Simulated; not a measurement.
## Ni: 5 runs along one coordinate

System: Ni (3 atoms in the cell).
Method: DFT, PBEsol, plane waves (420 eV) with PAW, scalar-relativistic, no spin polarisation.

The 5 runs differ only in the geometry, by an even scaling of the cell at fixed fractional positions.

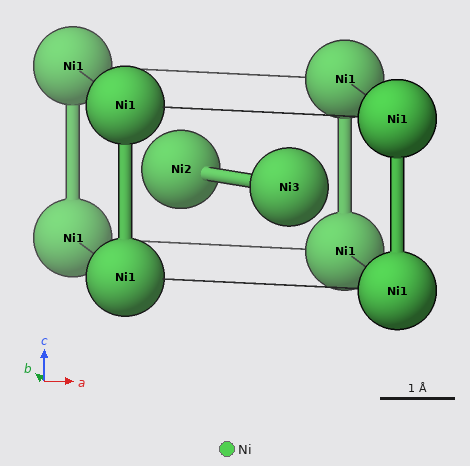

Figure 1. The structure of run 3 (ball-and-stick view of the cell of the calculation, seen slightly off an axis; atoms are numbered from 1 in the order of the input).

**Input of run 3**
```yaml
crystal:
  lattice:
    - [3.9307638014, 0.0, 0.0]
    - [-1.9653819007, 3.4041413083, 0.0]
    - [0.0, 0.0, 2.364046377]
  atoms:
    - { symbol: Ni, position: [1.0, 1.0, 0.0] }
    - { symbol: Ni, position: [0.3333333333, 0.6666666667, 0.5] }
    - { symbol: Ni, position: [0.6666666667, 0.3333333333, 0.5] }
hamiltonian:
  xc: pbesol
  pseudopotentials:
    kind: paw
    paw:
      Ni: "pseudopotentials/Ni.paw"
basis:
  ecutwfc: 420
  fft_grid_basis: typed
kpoints:
  mp_grid: { grid: [10, 10, 15], shift: [0, 0, 0] }
magnetization:
  spin_polarized: false
scf:
  occupations: { method: fermi_dirac, width: 0.1 }
  lower_state_search: "off"
output:
  stress: true
  write_density: true
  write_potential: true
  elf: true
  volumetric_format: npy
```

Lattice vectors (Å) and fractional positions of run 3:
```
   3.930764    0.000000    0.000000
  -1.965382    3.404141    0.000000
   0.000000    0.000000    2.364046
Ni  1.000000  1.000000  0.000000
Ni  0.333333  0.666667  0.500000
Ni  0.666667  0.333333  0.500000
```

Run 4 differs from it as follows:
```diff
-    - [3.9307638014, 0.0, 0.0]
-    - [-1.9653819007, 3.4041413083, 0.0]
-    - [0.0, 0.0, 2.364046377]
+    - [3.9824903096, 0.0, 0.0]
+    - [-1.9912451548, 3.4489377785, 0.0]
+    - [0.0, 0.0, 2.3951558179]
```

**Results, with one run withheld**

```tsv
run	volume per atom (Å³)	free energy per atom, from the lowest run given (meV)	pressure (GPa)
1	9.279	134.90	38.68
2	9.701	54.99	22.67
3	10.544	0.00	−0.01
4	10.966	?	?
5	11.388	40.31	−14.19
```

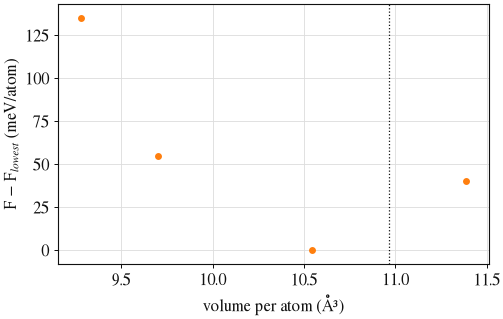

Figure 2. Free energy per atom of the runs given; the dotted line marks run 4.

Fit the runs given and predict run 4.

A quadratic polynomial in V^(−2/3) (the Birch–Murnaghan form), fitted to the 4 runs given, misses them by at most 0.68 meV per atom. With x = V^(−2/3) − 0.21296 Å⁻², it reads F = 9.7147 + 3992 x + 3.8902e+05 x² (meV per atom). At run 4 it gives 10.12 meV per atom, and the run itself gives 10.87. The slope of the fit gives a pressure −dF/dV of −8.03 GPa there, and the run prints −7.93 GPa. The two needn't agree exactly: the fit is approximate, and the printed stress carries an error of its own. The fit has its minimum at 10.555 Å³ per atom, where V d²F/dV² gives 227 GPa. Cell shape and fractional positions are held, so this is the stiffness under even scaling; the relaxed bulk modulus wasn't computed.

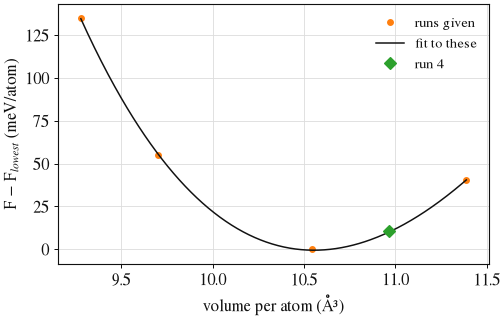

Figure 3. The fit and the withheld run.

**Output, shortened to warnings, some set-up lines, iterations and results (run 4)**
```
Warning: [file] the record states the generating functional pbe (its physics header spells it `PBE`), which answers neither for hamiltonian.xc's functional nor for the pbesol family's — results may be inconsistent (PPs are generated against a specific XC)
Basis set: ecut = 420 eV, 645 PW (Γ)
Symmetry: 24 space group operations
k-points: 112 of 1500
Initial density: superposition of atomic densities (neutral atoms: chi_scale 0, normalization atom), corrected by the library's trained network
[...]
SCF iter   1: F=—  HF=-17414.536861 eV  |F-HF|=—  |Δ(HF+E_count)|=         —  Δρ=2.88e-2  dr2=1.40e-1  ethr=1.77e-3  ⟨swp⟩=4.8  Hψ=11975  notcnv=0  defer=25
SCF iter   2: F=—  HF=-17414.514873 eV  |F-HF|=—  |Δ(HF+E_count)|=   2.20e-2  Δρ=1.18e-2  dr2=2.85e-2  ethr=2.60e-4  ⟨swp⟩=2.0  Hψ=5088  notcnv=0  defer=34
SCF iter   3: F=—  HF=-17414.510689 eV  |F-HF|=—  |Δ(HF+E_count)|=   4.18e-3  Δρ=1.59e-3  dr2=3.62e-4  ethr=5.28e-5  ⟨swp⟩=2.4  Hψ=5671  notcnv=0  defer=34
SCF iter   4: F=—  HF=-17414.510594 eV  |F-HF|=—  |Δ(HF+E_count)|=   9.42e-5  Δρ=1.07e-3  dr2=1.36e-4  ethr=6.71e-7  ⟨swp⟩=2.3  Hψ=6348  notcnv=0  defer=34
SCF iter   5: F=—  HF=-17414.510573 eV  |F-HF|=—  |Δ(HF+E_count)|=   2.15e-5  Δρ=1.14e-4  dr2=1.69e-6  ethr=2.52e-7  ⟨swp⟩=1.0  Hψ=3676  notcnv=0  defer=34
SCF iter   6: F=—  HF=-17414.510577 eV  |F-HF|=—  |Δ(HF+E_count)|=   4.03e-6  Δρ=2.27e-5  dr2=9.10e-8  ethr=1.85e-10  ⟨swp⟩=12.1  Hψ=31250  notcnv=0
SCF iter   7: F=-17414.510577 eV  HF=-17414.510577 eV  |F-HF|=1.57e-9  |Δ(HF+E_count)|=   7.60e-9  Δρ=4.43e-6  dr2=1.59e-9  ethr=1.69e-10  ⟨swp⟩=6.5  Hψ=24540  notcnv=0
SCF 1 converged in 7 iterations: F = -17414.510577 eV  dr2 = 1.59e-9
SCF converged after 7 iterations
Free energy (F): -17414.510577 eV
Harris-Foulkes:  -17414.510577 eV  (|F-HF|=1.57e-9)
Internal energy: -17414.251505 eV  (E = F + TS)
E sigma→0 (E₀):  -17414.381041 eV
Entropy (-TS):   -0.259072 eV (-86.357 meV/atom)
Fermi energy:    17.664961 eV
--- Per-component energies (eV) ---
  E_band       = -864.405249
  E_kinetic    = 847.826242
  E_local      = -10379.099994  (includes V_loc(G=0)·N_el)
  E_nonlocal   = 1911.429298
  E_hartree    = 4327.321161
  E_xc         = -252.857719
  E_vxc        = -327.222430  (∫ρ·V_xc dr)
  E_paw        = -4785.652240  (= ΣΔE_a)
  E_vpaw       = -1571.983537  (= ΣTr[D̂ρ^β])
  E_aug_tail   = 0.001207  (compensation charges beyond the density's cutoff)
  E_ewald      = -9083.811327
  E_core_change = 0.591867  (= ΣΔE_core)
  E_smearing   = -0.259072  (= −TS)
  E_closure    = 0.000000  (closes the sum)
  Σ components = -17414.510577   (vs F -17414.510577, Δ=0.00e0)
--- Stress (GPa, compression-positive) ---
       -7.974373      -0.000000      -0.000000
       -0.000000      -7.974373      -0.000000
       -0.000000      -0.000000      -7.844456
  P = ⅓ Tr σ = -7.9311 GPa (-79.311 kbar)
```

Warnings of the run: the PAW datasets were made with another functional. The run has no spin polarisation, so a magnetic state may lie lower.

Run times: 5 timed runs behind this (PBEsol equation of state; inputs of 3 atoms) took 4.2 to 6.2 s of wall time each (median 5 s), on 2 threads of Intel Xeon Platinum 8375C (Ice Lake). The hosts were shared with other jobs. The program was a development build.
